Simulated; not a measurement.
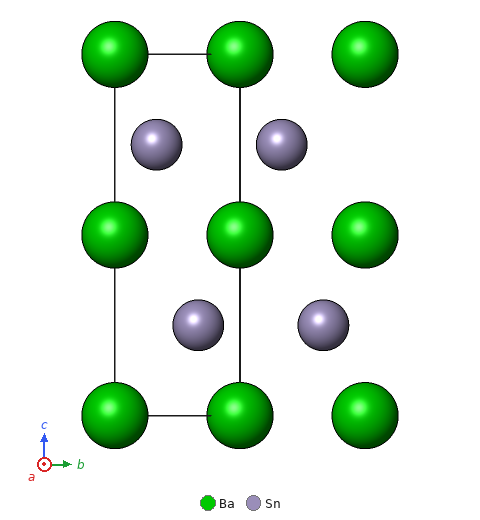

The picture looks along a close-packed row of the hexagonal mesh; c points upwards. Every atom sits on one of the three columns of the mesh; call them A, B, C in the order in which they first turn up. The sequence starts with the first layer at or above the cell's origin.

The compound is BaSn, taken as the geometry relaxed with the program, DFT PBE, scalar-relativistic, plane waves, PAW; the starting structure was generated, so it need not be a known form of this composition.

List the layers of one repeat.

Ba(A) – Sn(B) – Ba(A) – Sn(C) (four layers in 10.70 Å).

Heights of the layers:

| layer | atoms (column) | height (Å) | to next (Å) |
| --- | --- | --- | --- |
| 1 | Ba(A) | 0.00 | 2.68 |
| 2 | Sn(B) | 2.68 | 2.68 |
| 3 | Ba(A) | 5.35 | 2.68 |
| 4 | Sn(C) | 8.03 | 2.68 |

Time and hardware: the PBE cell relaxation behind this (4 atoms in its input) took 42 s of wall time on one thread of Intel Xeon 6975P-C (Granite Rapids), with a peak memory of 0.79 GiB. The host was shared, and the program was a development build.
